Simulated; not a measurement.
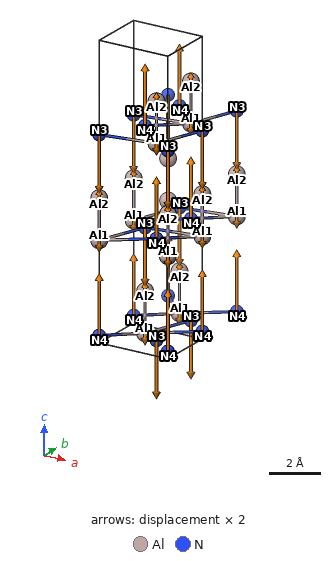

This is a relaxation of a crystal of AlN (a generated structure, set up in R3m) (coarse preliminary run). The starting structure is drawn; orange arrows show the displacements (the part carried along by the change of the cell is left out), magnified 2 times.

A ball-and-stick model of the conventional cell (3 times the calculation's cell), repeated 1 × 2 × 1 with one cell outlined, seen slightly off an axis. Lengths and directions refer to the drawn axes.

Method: DFT PBE, scalar-relativistic, plane waves, PAW. (plane-wave cutoff 420 eV; k-point mesh 6 × 6 × 6; occupations gaussian; smearing width 0.1 eV; no spin polarisation; cell and atoms relaxed; force threshold 0.04 eV/Å; at most 70 steps)

Atoms of which element are displaced furthest, and by how much?

Nitrogen: up to 1.27 Å, against 0.26 Å for aluminium.

What happened in the run?

The atom that moves furthest relative to the cell is N4 (1.27 Å along +c). Largest moves by element: N 1.27 Å, Al 0.26 Å. The drawn cell changes as follows: a = b 4.164 → 3.028 Å (−27.3 %), c 12.246 → 15.509 Å (+26.6 %); the volume changes by −33.0 %. Near-neighbour distances that change, for instance: Al1–Al2 1.702 → 2.606 Å, Al2–N4 2.820 → 1.920 Å, Al2–N3 2.575 → 1.867 Å, Al1–N3 2.412 → 1.882 Å. New near contacts form: Al2–N3 (2.58 → 1.87 Å), Al2–N4 (2.82 → 1.92 Å). Bond angles that change, for instance: Al2–Al1–N3 85.4° → 111.7°, Al1–N3–Al1 119.4° → 107.1°, N3–Al1–N3 119.4° → 107.1°. The space group stays R3m (No. 160). Over 14 accepted moves (16 points after the start) the energy falls by 4160 meV per atom. Largest force component: 22 eV/Å at the start, 0.0041 eV/Å at the end. The pressure goes from 11.74 to 0.06 GPa. The SCF was repeated twice at an unchanged geometry on a basis and grid sized afresh for the cell, which shifted the energy by 22.1 meV per atom at most.

Time and hardware: the PBE cell relaxation behind this (4 atoms in its input) took 76 s on one thread of Intel Xeon at 2.7 GHz, with a peak memory of 0.38 GiB. Command: `dft run input.yaml --threads 1 --pin off --max-ram 2560MiB --backend cpu --events-out ev --progress --plain --runs-dir out`. The host was shared, and the program was a development build.
